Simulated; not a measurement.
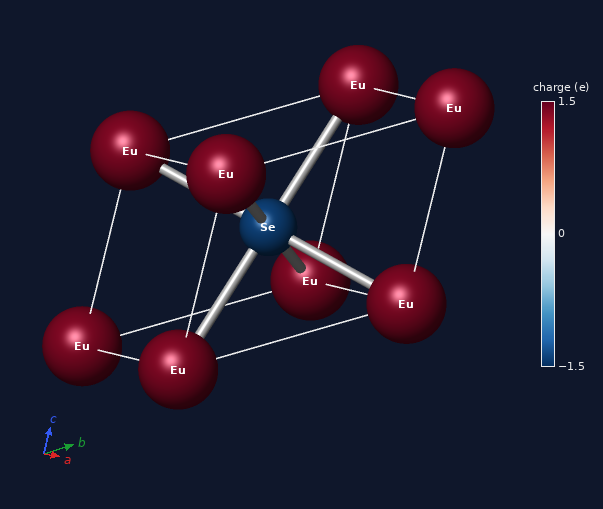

The image is a ball-and-stick drawing of a crystal, viewed slightly off an axis. Thin lines show the simulation cell, with boundary atoms drawn in all their periodic places. The atoms of this EuSe cell are coloured by their Bader charge.

Level of theory and settings: DFT, PAW plane waves, PBE+U, plane waves up to 420 eV, a 7×7×7 mesh of k-points, Fermi-Dirac smearing of 0.1 eV, U_eff = 2.13 eV on Eu f, collinear spins. The state is ferromagnetic.

**Who donates electrons here and who accepts them?**

Most positive: Eu; most negative: Se. Charges: about Eu +1.4 e; Se -1.4 e.

The geometry is that of a generated cell, made by putting these elements into a known structure type (the compound may or may not exist in this form), without relaxation. The program was used for an electronic-structure calculation on it.

Run time: the run behind this (2 atoms in its input) took 18 s of wall time on one thread (processor not recorded). The program was a development build.
